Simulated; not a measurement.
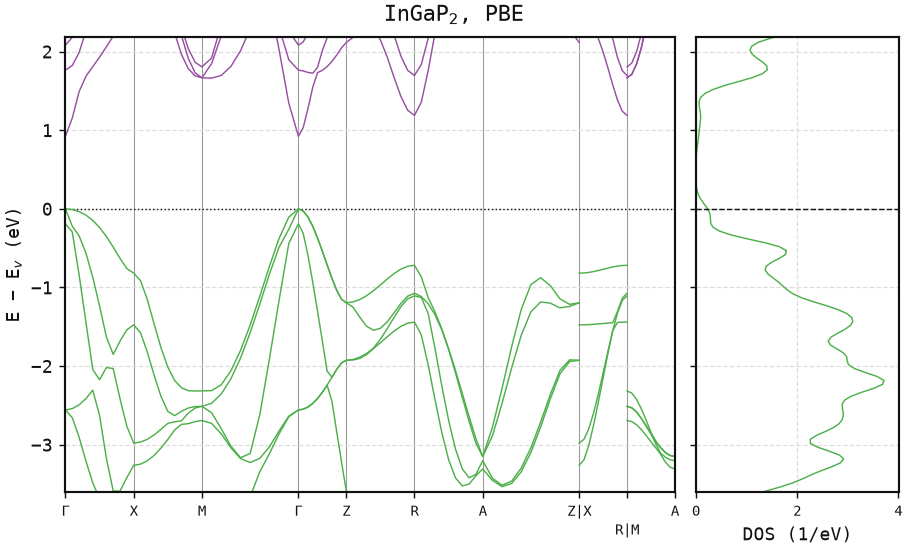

Band structure and density of states. Energies are counted from the top of the valence band. The curve is built from the levels of the k mesh with Gaussians 0.3 eV wide, which also blur the band edges.

The material is InGaP$_{2}$, space group P-4m2 (No. 115), 4 atoms in the cell; a = 4.00 Å, b = 4.00 Å, c = 5.71 Å, α = 90.00°, β = 90.00°, γ = 90.00°.

Level of theory: DFT, PBE, plane waves, PAW, no spin polarisation, 6×6×4 k mesh, 420 eV cutoff, Fermi-Dirac smearing of 0.02 eV.

### Read off the fundamental gap and say whether it is direct.

A semiconductor. The gap along this path is 0.92 eV and direct: both edges lie at Γ.

### What are the direct gaps at Γ, R and M?

The direct gaps are 0.92 eV at Γ, 1.91 eV at R and 3.98 eV at M.

### How many bands meet at the valence-band top?

Two bands meet at the valence-band top at Γ: it is doubly degenerate (spin aside). The next level lies only 0.19 eV lower.

Cost: the PBE band structure behind this (4 atoms in its input) took 8 s of wall time on 2 threads of Arm Neoverse V1. Command: `dft run input.yaml --threads 2 --pin off --max-ram 2211MiB --backend cpu --events-out ev --progress --plain --runs-dir out`. The host was shared with other jobs. The program was a development build.
